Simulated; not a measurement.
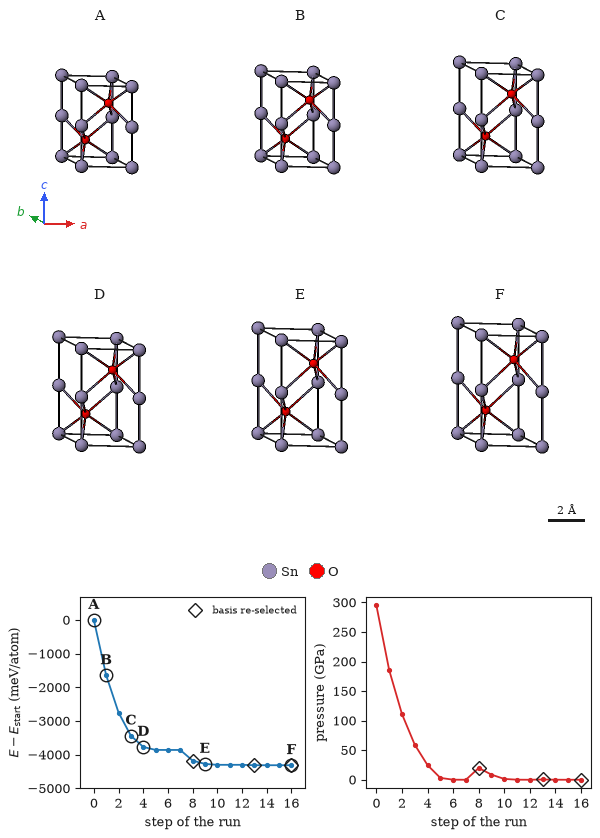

Frames of a relaxation of solid SnO (built on the NiAs type), marked on the history of the run. A ball-and-stick model of the cell of the calculation, seen slightly off an axis.

Method: DFT, PBE, plane waves, PAW.

Input file:
```yaml
crystal:
  lattice:
    - [2.89187616, 0.0, 0.0]
    - [-1.44593808, 2.5044382192, 0.0]
    - [0.0, 0.0, 4.7137581408]
  atoms:
    - { symbol: Sn, position: [0.0, 0.0, 0.0] }
    - { symbol: Sn, position: [0.0, 0.0, 0.5] }
    - { symbol: O, position: [0.3333333333, 0.6666666667, 0.25] }
    - { symbol: O, position: [0.6666666667, 0.3333333333, 0.75] }
kpoints:
  mp_grid: { grid: [12, 12, 6] }
hamiltonian:
  xc: pbe
scf:
  occupations: { method: fermi_dirac, width: 0.02 }
relax:
  f_tol: 0.005
  cell: {}
```

Launched with:
```bash
dft run input.yaml --threads 2 --pin off --max-ram 2211MiB --backend cpu --events-out ev --progress --plain --runs-dir out
```

Q: Describe the path.

A: The energy falls by 4313 meV per atom in 13 accepted moves (16 points after the start). All forces vanish by symmetry, so only the cell relaxes. The pressure goes from 294.94 to 0.00 GPa. The SCF was repeated 3 times at an unchanged geometry on a basis and grid sized afresh for the cell, which shifted the energy by 316 meV per atom at most. The atoms keep their places relative to the cell (all moves are under 0.005 Å). The drawn cell changes as follows: a = b 2.892 → 3.475 Å (+20.2 %), c 4.714 → 6.424 Å (+36.3 %); the volume changes by +96.8 %. Some distances before and after: Sn1–Sn2 2.357 → 3.212 Å, Sn1–O3 2.044 → 2.570 Å. Bond angles that change, for instance: Sn1–O3–Sn2 70.4° → 77.4°, Sn1–O3–Sn1 90.1° → 85.1°, Sn1–O3–Sn2 131.8° → 134.0°. The space group stays P6_3/mmc (No. 194). The run took 70 s on 2 threads of AMD EPYC 7R43 64-Core Processor (Zen 3) (shared host), peak memory 0.44 GiB. Energy changes below include the shifts from bases selected anew. From step 0 to 1: volume +12.9 %, energy −1643 meV per atom. From step 1 to 3: volume +26.1 %, energy −1792 meV per atom. From step 3 to 4: volume +10.5 %, energy −333 meV per atom. From step 4 to 9: volume +16.6 %, energy −505 meV per atom. From step 9 to 16: volume +7.3 %, energy −39.2 meV per atom.

```
step  E − E(0), meV/atom  pressure, GPa  volume, Å³/atom                      note
   0                0.00         294.94            8.535                          
   1            -1643.41         185.61            9.637                          
   2            -2747.67         111.20           10.842                          
   3            -3435.84          59.32           12.154                          
   4            -3768.35          24.73           13.429                          
   5            -3857.98           3.15           14.428                          
   6            -3859.12           0.13           14.588                          
   7            -3859.10           0.00           14.595                          
   8            -4174.61          19.94           14.595  same geometry, new basis
   9            -4273.54           8.65           15.660                          
  10            -4300.85           1.38           16.542                          
  11            -4300.63           0.11           16.731                          
  12            -4300.51           0.00           16.755                          
  13            -4312.52           0.43           16.755  same geometry, new basis
  14            -4312.69           0.06           16.790                          
  15            -4312.68           0.00           16.796                          
  16            -4312.79           0.00           16.796  same geometry, new basis
```
